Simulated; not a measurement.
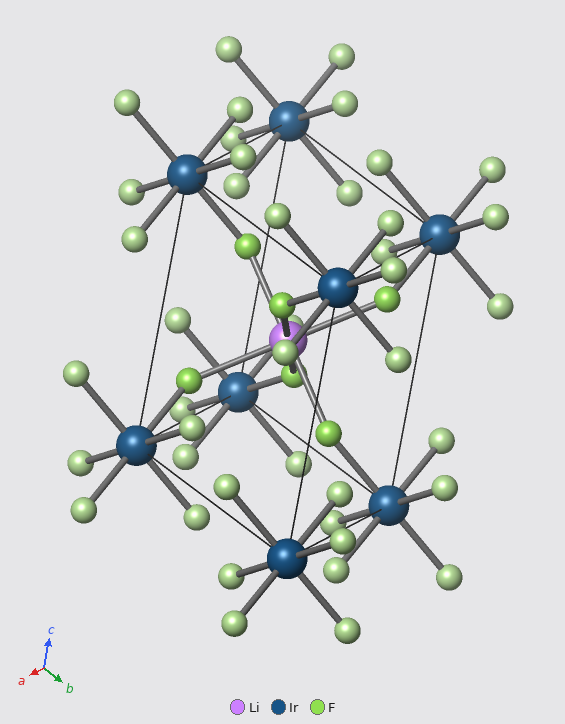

Shown here is a ball-and-stick view of the crystal, taken slightly off an axis. One simulation cell is framed, with atoms on its boundary repeated. Bonds that leave the box are completed with the atoms at their other ends, in fainter colours.

Input for the calculation:
```yaml
crystal:
  lattice:
    - [2.511778, 4.350524, 0.0]
    - [-2.511778, 4.350524, 0.0]
    - [0.0, -2.900349, 4.522639]
  atoms:
    - { symbol: Li, position: [0.5, 0.5, 0.5] }
    - { symbol: Ir, position: [0.0, 0.0, 0.0] }
    - { symbol: F, position: [0.2352, 0.8902, 0.7615] }
    - { symbol: F, position: [0.6361, 0.2352, 0.7615] }
    - { symbol: F, position: [0.8902, 0.6361, 0.7615] }
    - { symbol: F, position: [0.7648, 0.1098, 0.2385] }
    - { symbol: F, position: [0.3639, 0.7648, 0.2385] }
    - { symbol: F, position: [0.1098, 0.3639, 0.2385] }
  symmetry: { tolerance: 0.0003 }
kpoints:
  mp_grid: { grid: [3, 3, 3], shift: [0, 0, 0] }
magnetization:
  spin_polarized: false
scf:
  occupations: { method: fermi_dirac }
hamiltonian:
  pseudopotentials: { kind: paw }
  xc: pbe0
basis:
  ecutwfc: 420
  fft_grid_basis: typed
output:
  forces: true
  stress: true
  eigenvalues: true
  bader: true
  populations: true
  elf: true
  write_potential: true
  volumetric_format: npy
  dos:
    e_range: [-12, 8]
    de: 0.05
    projected: { site_lists: { F: [F], Ir: [Ir], Li: [Li] } }
```

The numbers come from DFT, PAW plane waves, PBE0, using wavefunction cutoff 420 eV, Brillouin-zone sampling on a 3×3×3 mesh, Fermi-Dirac smearing of 0.1 eV, no spin polarisation.

### List the Bader charges.

Li +0.93 e; Ir +2.62 e; F -0.59 e.

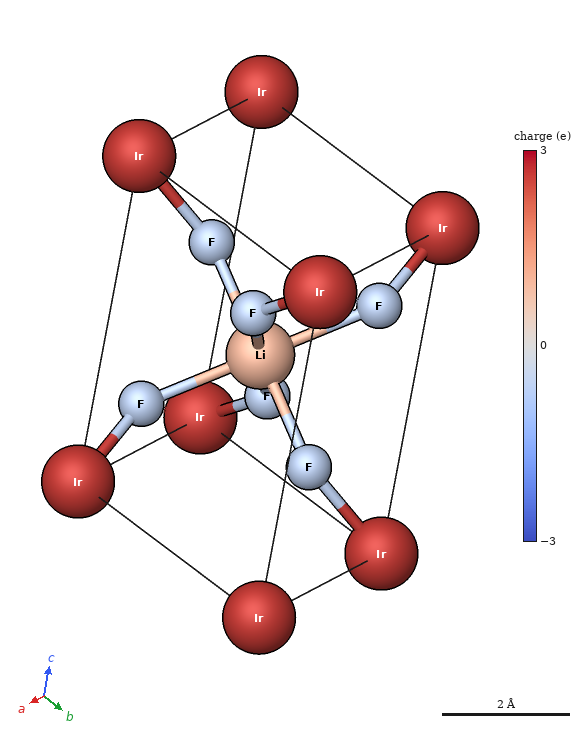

The atoms coloured by those charges.

Note that this is a generated cell, made by putting these elements into a known structure type (the compound may or may not exist in this form), and that it hasn't been relaxed. The program was used for an electronic-structure calculation on it.

At this level of theory the cell isn't at rest (compressed, at 5 GPa), so its distances can differ from those at equilibrium, the more so the softer the solid.

The run behind this (8 atoms in its input) took 64 s of wall time on 2 threads (processor not recorded). The program was a development build.
